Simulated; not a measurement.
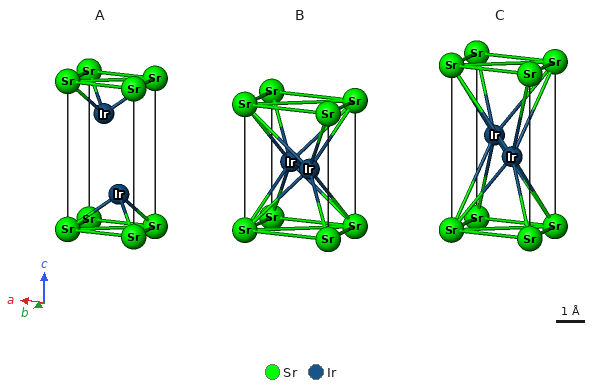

3 geometries from one relaxation of a crystal of SrIr2 (a generated structure, set up in P-3m1) (coarse preliminary run), in shuffled order. A ball-and-stick model of the cell of the calculation, seen from a free direction.

Level of theory: DFT PBE, scalar-relativistic, plane waves, PAW. Set-up: plane-wave cutoff 420 eV; k-point mesh 6 × 6 × 4; occupations gaussian; smearing width 0.1 eV; no spin polarisation; cell and atoms relaxed; force threshold 0.04 eV/Å; at most 70 steps.

**Put them in the order of the run, from the start to the converged end.**

A, C, B. They are steps 0, 7, 23, at +3729 meV per atom, +470 meV per atom relative to the last. The largest moves relative to the cell, 1.18 Å, are those of Ir atoms. Sr stays in place. The volume changes by +35.2 %, with a = b 3.358 → 4.236 Å (+26.1 %), c 5.495 → 4.668 Å (−15.1 %). Near-neighbour distances that change, for instance: Ir–Sr 4.569 → 3.381 Å, Ir–Sr 2.367 → 3.381 Å, Ir–Ir 3.388 → 2.446 Å, Sr–Sr 3.358 → 4.236 Å. New near contacts form: Ir–Ir (3.39 → 2.45 Å), Ir–Sr (4.57 → 3.38 Å). Among the angles between lasting bonds that change: Sr–Ir–Sr 90.4° → 77.6°. The space group (tolerance 0.01 Å) goes from P-3m1 (No. 164) to P6/mmm (No. 191). The energy falls by 3729 meV per atom in 19 accepted moves (23 points after the start). Largest force component: 8.9 eV/Å at the start, under 0.0001 eV/Å at the end. Pressure: 46.77 GPa at the start and −0.01 GPa at the end. The line search rejected the trial step at point 14 of the run, counted from 0. At 3 points the geometry stayed and the basis and grid were re-selected for the new cell (energy shift of 116 meV per atom at most each time). Cost: 43 s on 1 thread of Arm Neoverse V2, on a shared host, peak memory 0.35 GiB.
